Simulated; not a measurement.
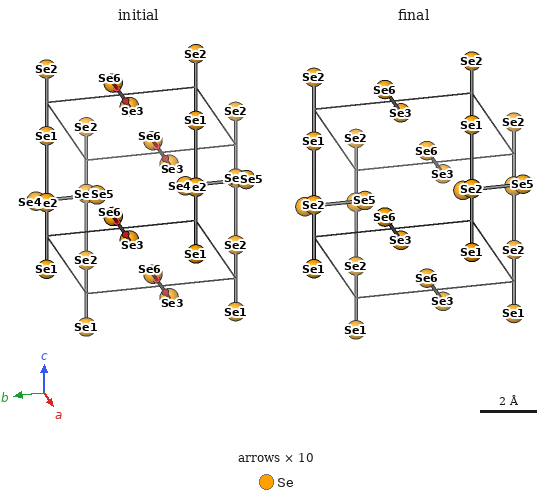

The structure of solid Se (built on the random type) before (left) and after (right) a relaxation, at one scale. The red arrows give the displacements (the part carried along by the change of the cell is left out), 10 times their true length.

The picture is a ball-and-stick view of the cell of the calculation, seen from a free direction.

Case: random cell with space group P4_2/mmc (No. 131).

The calculation used an electronic-structure code, DFT PBE, scalar-relativistic, plane waves, PAW. Set-up: plane-wave cutoff 420 eV; k-point mesh 8 × 8 × 8; occupations gaussian; smearing width 0.1 eV; no spin polarisation; cell and atoms relaxed; force threshold 0.01 eV/Å; at most 80 steps.

**Describe what moved and what it gained.**

The largest moves relative to the cell, 0.079 Å, are those of Se3, Se4, Se5 and Se6. Se3 goes along −a. The drawn cell changes as follows: a = b 5.576 → 5.902 Å (+5.8 %), c 5.224 → 4.992 Å (−4.4 %); the volume changes by +7.0 %. Among the contacts that change: Se3–Se6 3.305 → 3.655 Å, Se1–Se2 2.612 → 2.496 Å, Se3–Se6 (another image) 2.272 → 2.247 Å. The space group stays P4_2/mmc (No. 131). The energy falls by 13.7 meV per atom in 4 accepted moves (6 points after the start). Largest force component: 0.1 eV/Å at the start, 0.0038 eV/Å at the end. The pressure goes from −0.19 to −0.02 GPa. The line search rejected the trial step at point 2 of the run, counted from 0. At 1 point the geometry stayed and the basis and grid were re-selected for the new cell (energy shift of 0.1 meV per atom at most each time). The run took roughly 6 core-minutes on a shared host.
